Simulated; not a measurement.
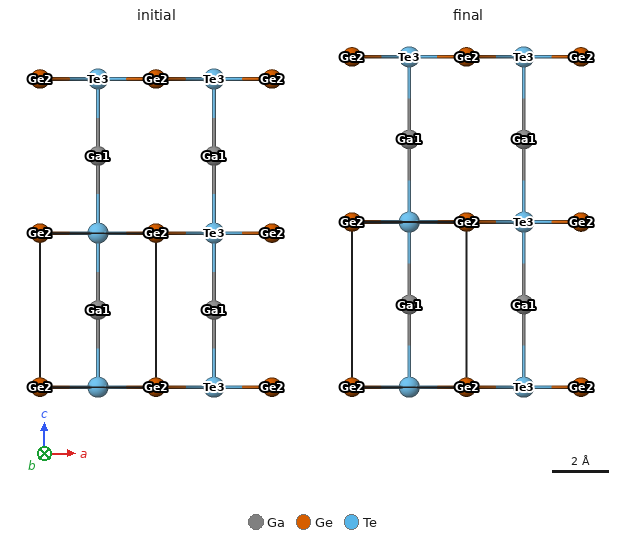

The structure of crystalline GaGeTe (a generated structure, set up in P4/mmm) before (left) and after (right) a relaxation, at one scale.

Style: ball-and-stick. Shown: the cell of the calculation, repeated 2 × 1 × 2 with one cell outlined, along the b axis.

Computed with DFT PBE, scalar-relativistic, plane waves, PAW. Set-up: plane-wave cutoff 420 eV; k-point mesh 12 × 12 × 8; occupations gaussian; smearing width 0.1 eV; no spin polarisation; cell and atoms relaxed; force threshold 0.01 eV/Å; at most 80 steps.

Question: Summarise the run.

Answer: After 4 accepted moves (5 points after the start) the energy has fallen by 25.3 meV per atom. All forces vanish by symmetry, so only the cell relaxes. Pressure: 0.60 GPa at the start and 0.02 GPa at the end. The SCF was repeated once at an unchanged geometry on a basis and grid sized afresh for the cell, which shifted the energy by 0.3 meV per atom at most. The atoms keep their places relative to the cell (all moves are under 0.005 Å). The volume changes by +4.5 %, with a = b 4.186 → 4.133 Å (−1.3 %), c 5.561 → 5.959 Å (+7.2 %). Some distances before and after: Ga1–Te3 2.781 → 2.980 Å, Ge2–Te3 2.960 → 2.923 Å. The space group stays P4/mmm (No. 123).

Run time: the PBE cell relaxation behind this (3 atoms in its input) took 2 min on one thread of Intel Xeon Platinum 8259CL (Skylake/Cascade Lake), with a peak memory of 0.66 GiB. The command was `dft run input.yaml --threads 1 --pin off --max-ram 2560MiB --backend cpu --events-out ev --progress --plain --runs-dir out`. The host was shared with other jobs. The program was a development build.
